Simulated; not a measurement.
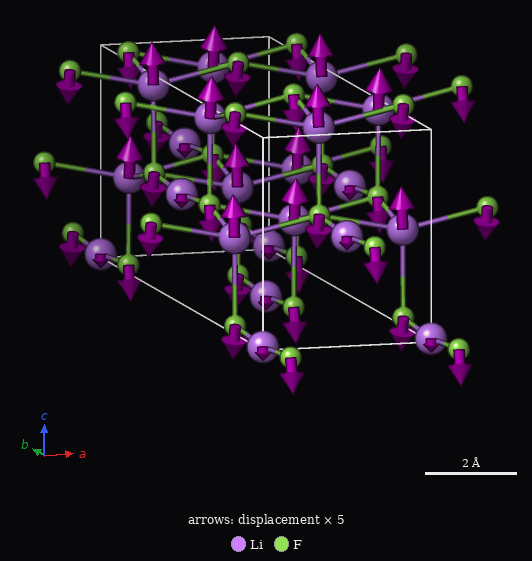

A relaxation of solid Li3F2 (a generated structure, set up in Fmm2). The starting structure is drawn; purple arrows show the displacements (the part carried along by the change of the cell is left out), magnified 5 times.

The picture is a ball-and-stick view of the conventional cell (4 times the calculation's cell), seen slightly off an axis. Lengths and directions refer to the drawn axes.

All numbers below come from an electronic-structure code, DFT PBE, scalar-relativistic, plane waves, PAW. (plane-wave cutoff 420 eV; k-point mesh 12 × 12 × 12; occupations gaussian; smearing width 0.1 eV; no spin polarisation; cell and atoms relaxed; force threshold 0.01 eV/Å; at most 80 steps)

### What did the optimiser do to the structure, and how much energy did it gain?

The largest moves relative to the cell, 0.19 Å, are those of Li atoms. Largest moves by element: Li 0.19 Å, F 0.17 Å. Cell: a 3.856 → 4.065 Å (+5.4 %), b 12.687 → 13.539 Å (+6.7 %), c 4.744 → 4.064 Å (−14.3 %). Volume −3.6 %. Near-neighbour distances that change, for instance: F–Li 2.788 → 2.033 Å, F–Li 2.172 → 2.354 Å, F–Li 1.958 → 2.032 Å, F–Li 1.995 → 2.019 Å. New near contacts form: F–Li (2.79 → 2.03 Å). Bond angles that change, for instance: F–Li–F 155.5° → 177.6°, Li–F–Li 155.5° → 177.6°, F–Li–F 103.6° → 91.2°. The space group (tolerance 0.01 Å) goes from Fmm2 (No. 42) to I4/mmm (No. 139). After 14 accepted moves (21 points after the start) the energy has fallen by 8.2 meV per atom. The largest force component goes from 0.0039 to 0.0013 eV/Å. Pressure: 0.01 GPa at the start and 0.00 GPa at the end. The line search rejected the trial steps at points 11, 15 of the run, counted from 0. The SCF was repeated 5 times at an unchanged geometry on a basis and grid sized afresh for the cell, which shifted the energy by 1.0 meV per atom at most. The run took 8.9 min on 1 thread of Arm Neoverse V2 (shared host), peak memory 0.58 GiB.
